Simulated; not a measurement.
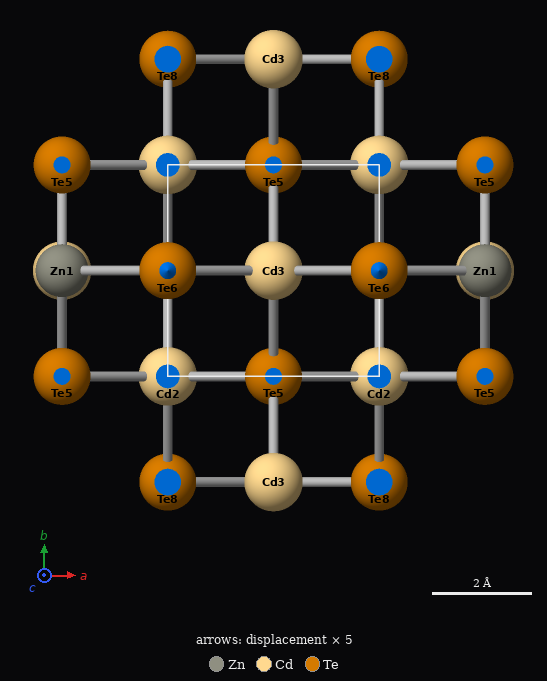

This is a relaxation of a crystal of ZnCd3Te4 (a generated structure, set up in P-4m2) (coarse preliminary run). The starting structure is drawn; blue arrows show the displacements (the part carried along by the change of the cell is left out), magnified 5 times.

The picture is a ball-and-stick view of the cell of the calculation, seen along the c axis.

Method: DFT PBE, scalar-relativistic, plane waves, PAW.

Input file:
```yaml
crystal:
  lattice:
    - [4.3002804, 0.0, 0.0]
    - [0.0, 4.3002804, 0.0]
    - [0.0, 0.0, 12.16302973]
  atoms:
    - { symbol: Zn, position: [0.5, 0.5, 0.5] }
    - { symbol: Cd, position: [0.0, 0.0, 0.75] }
    - { symbol: Cd, position: [0.5, 0.5, 0.0] }
    - { symbol: Cd, position: [0.0, 0.0, 0.25] }
    - { symbol: Te, position: [0.5, 0.0, 0.875] }
    - { symbol: Te, position: [0.0, 0.5, 0.125] }
    - { symbol: Te, position: [0.5, 0.0, 0.375] }
    - { symbol: Te, position: [0.0, 0.5, 0.625] }
basis:
  ecutwfc: 420
kpoints:
  mp_grid: { grid: [4, 4, 2] }
hamiltonian:
  xc: pbe
scf:
  occupations: { method: gaussian, width: 0.1 }
  lower_state_search: "off"
output:
  forces: true
  stress: true
  eigenvalues: true
relax:
  adjacent_minimum: "off"
  f_tol: 0.04
  max_steps: 70
  cell: { stress_tol: 0.4 }
```

Launched with:
```bash
dft run input.yaml --threads 1 --pin off --max-ram 2560MiB --backend cpu --events-out ev --progress --plain --runs-dir out
```

Which element moves most?

Answer. Tellurium: up to 0.19 Å, against 0.12 Å for cadmium.

What did the optimiser do to the structure, and how much energy did it gain?

Answer. After 3 accepted moves (4 points after the start) the energy has fallen by 1.922 eV per cell of the calculation. The largest force component goes from 1.5 to 0.027 eV/Å. The pressure goes from 12.94 to 0.12 GPa. The SCF was repeated once at an unchanged geometry on a basis and grid sized afresh for the cell, which shifted the energy by 11.4 meV per cell of the calculation at most. The largest moves relative to the cell, 0.19 Å, are those of Te7 and Te8. Te8 goes along −c. By element the largest moves are Te 0.19 Å, Cd 0.12 Å. Zn stays in place. The drawn cell changes as follows: a = b 4.300 → 4.604 Å (+7.1 %), c 12.163 → 12.988 Å (+6.8 %); the volume changes by +22.4 %. Some distances before and after: Cd2–Te8 2.633 → 2.857 Å, Cd2–Te5 2.633 → 2.852 Å, Zn1–Te7 2.633 → 2.711 Å. Among the angles between lasting bonds that change: Te7–Zn1–Te7 109.5° → 116.2°, Zn1–Te7–Zn1 109.5° → 116.2°, Te7–Zn1–Te8 109.5° → 106.2°. The space group stays P-4m2 (No. 115).

Timing: the PBE cell relaxation behind this (8 atoms in its input) took 3.2 min (wall time) on one thread of Intel Xeon at 2.5 GHz (Skylake/Cascade Lake), with a peak memory of 0.61 GiB. The host was shared with other jobs. The program was a development build.
